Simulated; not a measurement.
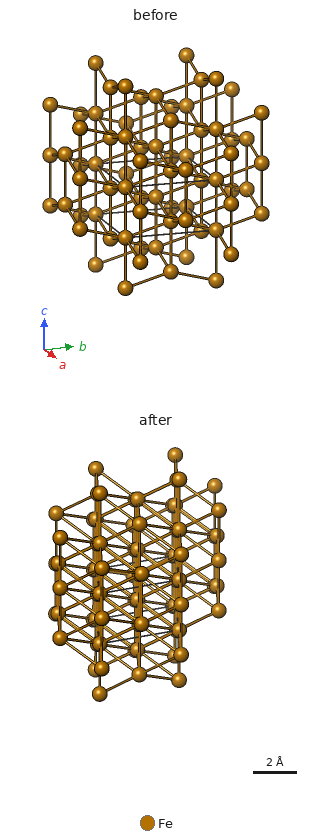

The structure of crystalline Fe (a generated structure, set up in I4_1/amd) before (top) and after (bottom) a relaxation, at one scale.

Style: ball-and-stick. Shown: the conventional cell (2 times the calculation's cell), repeated 1 × 1 × 2 with one cell outlined, slightly off an axis. Lengths and directions refer to the drawn axes.

Phase: beta-Sn type.

These are results of an electronic-structure code, DFT, PBE, plane waves (420 eV) with PAW, scalar-relativistic, not measurements.

Input
```yaml
crystal:
  lattice:
    - [-2.245591907, 2.245591907, 1.2260931812]
    - [2.245591907, -2.245591907, 1.2260931812]
    - [2.245591907, 2.245591907, -1.2260931812]
  atoms:
    - { symbol: Fe, position: [0.0, 0.0, 0.0], spin: 2.5 }
    - { symbol: Fe, position: [0.75, 0.25, 0.5], spin: -2.5 }
hamiltonian:
  xc: pbe
  pseudopotentials:
    kind: paw
    paw:
      Fe: "pseudopotentials/Fe.paw"
basis:
  ecutwfc: 420
  fft_grid_basis: typed
kpoints:
  mp_grid: { grid: [14, 14, 10], shift: [0, 0, 0] }
magnetization:
  spin_polarized: true
scf:
  occupations: { method: fermi_dirac, width: 0.05 }
relax:
  max_steps: 60
  f_tol: 0.01
  cell: {}
```

Launched with:
```bash
dft run input.yaml --threads 1 --pin off --max-ram 3584MiB --backend cpu --events-out ev --progress --plain --runs-dir out
```

Q: Describe what moved and what it gained.

A: The run was cut off at its time limit before the relaxation converged, so the last structure is only a point on the way. No atom moves by more than 0.005 Å relative to the cell. Cell: a = b 4.491 → 4.486 Å (−0.1 %), c 2.452 → 2.440 Å (−0.5 %), α 90.0° → 89.9°, β 90.0° → 89.9°, γ 90.0° → 121.4°. Volume −15.3 %. Some distances before and after: Fe1–Fe1 3.404 → 2.507 Å, Fe1–Fe1 (another image) 2.452 → 2.440 Å. New near contacts form: Fe1–Fe1 (3.40 → 2.51 Å), Fe1–Fe1 (3.40 → 2.52 Å), Fe2–Fe2 (3.40 → 2.51 Å), Fe2–Fe2 (3.40 → 2.52 Å). Among the angles between lasting bonds that change: Fe2–Fe1–Fe2 94.0° → 123.6°, Fe2–Fe1–Fe2 94.0° → 65.3°, Fe2–Fe1–Fe2 94.0° → 65.5°. The space group (tolerance 0.01 Å) goes from I4_1/amd (No. 141) to C2/c (No. 15). The energy falls by 322 meV per atom in 12 accepted moves (13 points after the start). The largest force component goes from 0.0022 to 0.007 eV/Å. Pressure: −3.13 GPa at the start and −3.74 GPa at the end. The line search rejected the trial step at point 12 of the run, counted from 0.
